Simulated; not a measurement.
## Run report: TaN, single-point calculation (part 3 of 3)

Continued. System: TaN (2 atoms in the cell). Method: DFT r2SCAN+U+J, scalar-relativistic, plane waves, PAW, U = 4 eV, J = 0.9 eV on Ta atom 1 d, spin-polarised; cutoff 500 eV, 7×7×7 k-mesh, Gaussian smearing of 0.05 eV, collinear spins. The structure was built on a prototype by a generator; it need not be a known phase. It belongs to a series of runs on one base structure; here: random orbitals: harmonics, high filling.

Geometry of the input (Å; fractional positions):
```
0.0000  2.4911  2.4911
2.4911  0.0000  2.4911
2.4911  2.4911  0.0000
Ta 0.0000  0.0000  0.0000
N  0.2500  0.2500  0.2500
```

**What the program printed, continued**
```
SCF iter  50: F=-10326.901654 eV  HF=-10326.901654 eV  |F-HF|=2.01e-8  |Δ(HF+E_count)|=   4.10e-7  Δρ=8.81e-6 (↑5.97e-6 ↓8.81e-6)  dr2=4.13e-8  dr2_τ=3.04e-9  dr2_m=8.24e-9  M=0.303 μB ∫|m|=0.434 μB  ethr=5.56e-10  ⟨swp⟩=7.6  Hψ=3585  notcnv=0
SCF iter  51: F=-10326.901654 eV  HF=-10326.901654 eV  |F-HF|=5.22e-10  |Δ(HF+E_count)|=   1.13e-8  Δρ=1.28e-6 (↑1.01e-6 ↓1.28e-6)  dr2=7.85e-11  dr2_τ=4.65e-11  dr2_m=3.52e-10  M=0.303 μB ∫|m|=0.434 μB  ethr=2.29e-10  ⟨swp⟩=5.5  Hψ=2914  notcnv=0
SCF iter  52: F=-10326.901654 eV  HF=-10326.901654 eV  |F-HF|=5.46e-12  |Δ(HF+E_count)|=   1.10e-9  Δρ=2.49e-7 (↑2.49e-7 ↓9.91e-8)  dr2=9.11e-12  dr2_τ=1.09e-12  dr2_m=7.17e-12  M=0.303 μB ∫|m|=0.434 μB  ethr=1.00e-12  ⟨swp⟩=4.5  Hψ=2551  notcnv=0
SCF iter  53: F=-10326.901654 eV  HF=-10326.901654 eV  |F-HF|=3.64e-12  |Δ(HF+E_count)|=    0.00e0  Δρ=2.49e-7 (↑2.49e-7 ↓9.91e-8)  dr2=9.11e-12  dr2_τ=1.09e-12  dr2_m=7.17e-12  M=0.303 μB ∫|m|=0.434 μB  ethr=1.00e-12  ⟨swp⟩=4.5  Hψ=2556  notcnv=0
WARN: hamiltonian.hubbard: on 1 of 2 specified blocks the occupation matrix of this SCF's result fails the test of the specified filling. At site 0 ↑ (sites count from 0 in the list of atoms of the cell that this SCF solves) the least filled combination of the orbitals specified full has occupation 0.316, and the fullest combination of the orbitals specified empty has occupation 0.429; the filling counts as kept where the first is at least 0.75 and exceeds the second by more than 0.25. The state of this SCF's result may not hold the specified filling, though these bounds can also misjudge a state that does. This warning does not say which state is lower in energy, or whether the specified filling is a self-consistent state at all; see hamiltonian.hubbard.sites[].starting_ns, Limitations, and scf.initial_density.shell_occupations in the input reference
SCF 1 converged in 53 iterations: F = -10326.901654 eV  dr2 = 9.11e-12
  greatest PAW one-centre occupation: 0.998 electrons in one spin orbital (limit 2), on the Ta atom at site 0 (counted from 0), in its partial waves of l = 0
SCF converged after 53 iterations
Magnetization: 0.3032 μB (9.1516 up, 8.8484 down)
Absolute magnetization: 0.4345 μB (∫|ρ↑−ρ↓|, with the PAW one-centre terms)
Spin contamination: 0.0202 ħ² per cell (⟨S²⟩ above its minimum at these occupations)
Per-site moments (μB) at R_I (Å): [(0.17745645480428168, 0.8899249380859772), (-0.05199385406917019, 0.8899249380859772)]
Free energy (F): -10326.901654 eV
Harris-Foulkes:  -10326.901654 eV  (|F-HF|=3.64e-12)
Internal energy: -10326.899524 eV  (E = F + TS)
E sigma→0 (E₀):  -10326.900589 eV
Entropy (-TS):   -0.002131 eV (-1.065 meV/atom)
Fermi energy:    14.290070 eV
--- Per-component energies (eV) ---
  E_band       = -187.872510
  E_kinetic    = 489.728268
  E_local      = -946.627924  (includes V_loc(G=0)·N_el)
  E_nonlocal   = 57.659824
  E_hartree    = 317.460692
  E_xc         = -261.256559
  E_vxc        = -302.418484  (∫ρ·V_xc dr)
  E_hubbard    = 3.345549  (on-site DFT+U / exact-exchange correction)
  E_vhub       = 1.339748  (the Hubbard potential's part of the band-sum identity)
  E_paw        = -8550.422359  (= ΣΔE_a)
  E_vpaw       = -138.270035  (= ΣTr[D̂ρ^β])
  E_aug_tail   = 0.000106  (compensation charges beyond the density's cutoff)
  E_vtau       = 15.794669  (kinetic-family band-sum trace: ∫τ·v_τ [+ j·A + Jᵃ·Aᵃ] dr)
  E_ewald      = -1436.001276
  E_core_change = -0.785845  (= ΣΔE_core)
  E_smearing   = -0.002131  (= −TS)
  E_closure    = 0.000000  (closes the sum)
  Σ components = -10326.901654   (vs F -10326.901654, Δ=0.00e0)
--- DFT+U+J on-site energies (Liechtenstein; fll double counting; per corrected site; eV) ---
  site 0 (l=d): U=4.0000  J=0.9000  Tr N=3.4525  E_int=19.118506  E_dc=15.772957  E_U=3.345549
--- Specified on-site occupations, and those of the state reported ---
  electrons in the specified blocks: 2.1000 specified, 3.4525 found
  site 0 (l=d) ↑: largest change of an orbital's occupation 0.6542; electrons 2.0000 specified, 1.9179 found; spectral distance 0.9633
  site 0 (l=d) ↓: largest change of an orbital's occupation 0.3817; electrons 0.1000 specified, 1.5346 found; spectral distance 0.6921
--- Forces (eV/Å), atoms counted from 1 ---
  atom   1  Ta     0.00000000    -0.00000000    -0.00000000
  atom   2  N     -0.00000000     0.00000000    -0.00000000
  max |Σ_I F_I| component: 9.25e-17 eV/Å
--- Stress (GPa, compression-positive) ---
      -26.631726      -0.000000      -0.000000
        0.000000     -26.631726      -0.000000
       -0.000000      -0.000000     -26.631726
  P = ⅓ Tr σ = -26.6317 GPa (-266.317 kbar)
--- Band table (eV; the first three rows and the last of 40) ---
  k-point 0 ↑: bands = ["-57.8858", "-23.5985", "-23.5985", "-23.5985", "-3.5360", "7.6624", "7.6624", "7.6624", "12.6339", "14.5972", "14.5972", "19.1178", "19.1178", "19.1178"]
  k-point 1 ↑: bands = ["-57.8838", "-23.6459", "-23.6052", "-23.6052", "-3.3495", "7.3054", "7.7988", "7.7988", "13.6248", "14.4182", "14.4182", "18.5883", "19.2390", "19.2390"]
  k-point 2 ↑: bands = ["-57.8784", "-23.7507", "-23.6200", "-23.6200", "-2.9441", "7.0153", "8.0719", "8.0719", "14.3981", "14.3981", "15.0498", "17.7503", "18.8357", "18.8357"]
  k-point 19 ↓: bands = ["-57.7044", "-23.5407", "-23.4830", "-23.4204", "-2.3986", "7.7219", "8.2588", "9.2633", "11.9023", "14.7923", "16.4126", "17.4557", "18.5680", "22.5044"]
Occupation matrices written to [file]
--- Löwdin populations: 2 sites ---
  site symbol       q [e]    m [muB]
     0     Ta     11.9941     0.3844
     1      N      5.8557    -0.0747
  spilling = 0.008343 (of n_electrons = 18.000000)
--- Occupation matrices: 1 shell (run DFT+U table (all-electron-ortho-atomic); ε = 3.30e-4) ---
  Ta0 d_5D: site group Td (-43m)
  Ta0 d_5D up     Tr n = 1.9179  λ = 0.316 0.316 0.429 0.429 0.429  [2× z2 0.50 (E 1.00) E(1.00) | 3× xz 0.33 (T2 1.00) T2(1.00)]
  Ta0 d_5D dn     Tr n = 1.5346  λ = 0.165 0.165 0.402 0.402 0.402  [2× z2 0.50 (E 1.00) E(1.00) | 3× xz 0.33 (T2 1.00) T2(1.00)]
  specified occupation → Ta0 d_5D up: matrix, ‖Δ‖_F = 1.1650, Tr Δ = +0.0821, displaced = 1.2673, d_λ = 0.9633; orbital distance = 1.8257
  specified occupation → Ta0 d_5D dn: matrix, ‖Δ‖_F = 0.6921, Tr Δ = -1.4346, displaced = 0.7173, d_λ = 0.6921; orbital distance = 0.0000
  Tr n, λ and their labels are of the run-group-symmetrised matrices; stabiliser: 24 of 48 elements of G0×{1,Θ} (closed), max defect 1.1e-15 at τ = 7.0e-5
```

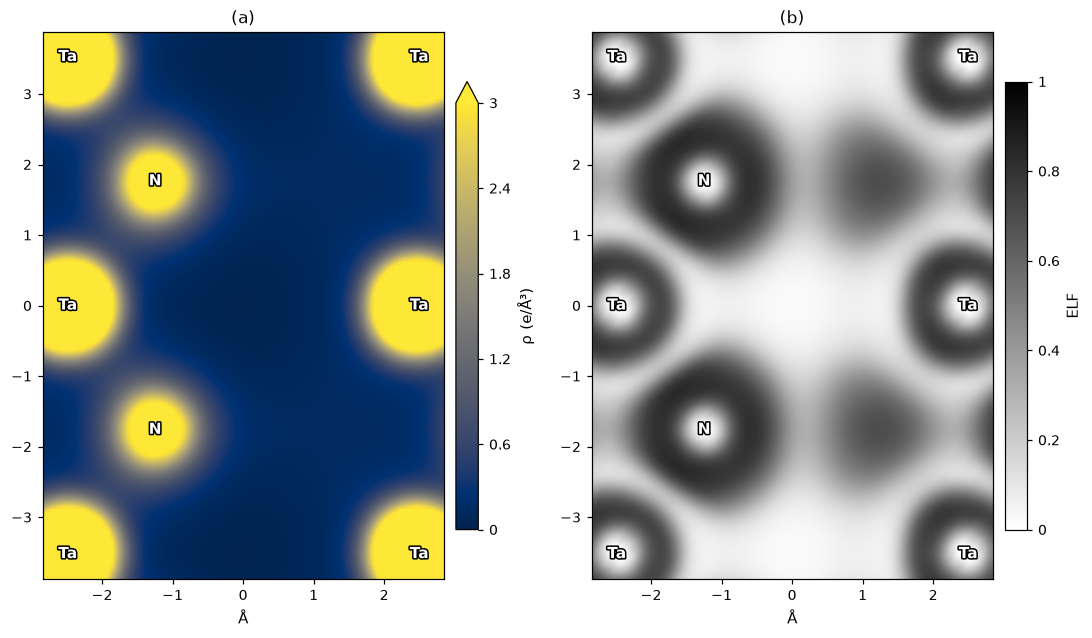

Figure 1. (a) valence pseudo-density; (b) electron localisation function on the (110) plane of the conventional cell. The section cuts through Ta and N sites. Ta–N (2.16 Å): ρ at the midpoint is about 0.66 e/Å³; the ELF is about 0.25 at the midpoint; a polar contact without a shared pair, in a metal. Away from the nuclei the density in this plane falls to 0.03 e/Å³ at its lowest.The strong features right at Ta lie inside the PAW spheres (semicore, d or f shells) and say nothing about bonding. The fields are those of the smooth PAW valence density.

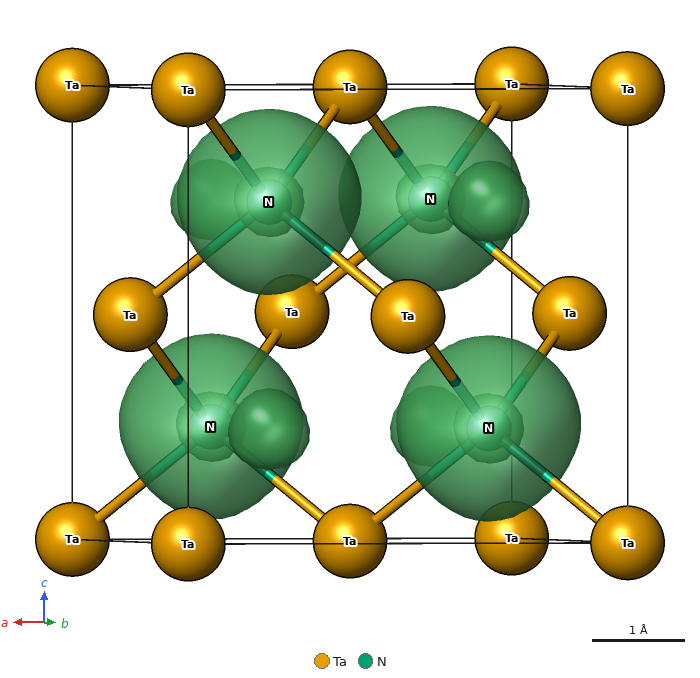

Figure 2. Isosurface of the electron localisation function at 0.6 (green), seen at an oblique angle. Core shells and regions of very low density are left out. Sticks mark near contacts. The outline is the cell set on symmetry axes. Along the contacts the grid gives the following. Ta–N (2.16 Å): the ELF is about 0.25 at the midpoint; a polar contact without a shared pair, in a metal.

**Key numbers**

```json
{"quantity": "outcome", "value": "converged"}
{"quantity": "space group (tolerance 0.01 Å)", "value": "F-43m (216)"}
{"quantity": "electrons treated", "value": "18"}
{"quantity": "free energy", "value": "−10326.9017 eV"}
{"quantity": "Fermi energy", "value": "14.290 eV"}
{"quantity": "gap on the k-point mesh", "value": "none (metallic)"}
{"quantity": "net moment of the cell", "value": "0.30 μB"}
{"quantity": "integrated absolute moment", "value": "0.43 μB"}
{"quantity": "pressure", "value": "−26.63 GPa"}
{"quantity": "largest force (length of the vector)", "value": "under 0.001 eV/Å"}
{"quantity": "wall time", "value": "56 s (CPU time 1.8 min)"}
{"quantity": "peak memory", "value": "0.42 GiB"}
```

**Notes**

Warnings of the run: the typed occupations were not kept. Spin–orbit coupling is left out, which matters for Ta. The cell is under a tension of 27 GPa at this level, so it is not at its volume of zero pressure.

Hardware: 2 threads of Arm Neoverse N1. The host was shared, and the program was a development build.
